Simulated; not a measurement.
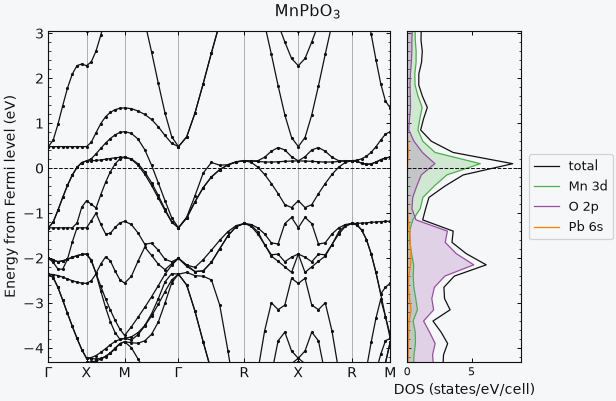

Write a caption that states what the plot shows.

Band structure and density of states of MnPbO3, space group Pm-3m, 5 atoms in the cell. DFT with r2SCAN, PAW plane waves, no spin polarisation, 9×9×9 k mesh, 500 eV cutoff. Energies are counted from the Fermi level. The path runs straight from each named point to the next. The partial curves are projected on Löwdin-orthogonalised atomic shells.

A metal: 3 bands cross the Fermi level along this path. At R the nearest levels lie 1.23 eV below and 0.17 eV above the Fermi level. The density of states at the Fermi level isn't well fixed here: it changes fast, and within 0.3 eV it runs from 3.5 to 8.2 per eV and cell. By projected weight, the states within 0.3 eV of the Fermi level are Mn 3d (70 %) and O 2p (25 %).

The run has no spin polarisation, so a magnetic state may lie lower. The structure was built from a prototype or by substitution, so it need not be a known phase. The cell is at −15 GPa in this functional. Spin-orbit coupling is left out, which matters for Pb.

Run time: the run behind this (5 atoms in its input) needed 39 s of wall time on one thread (processor not recorded). The program was a development build.
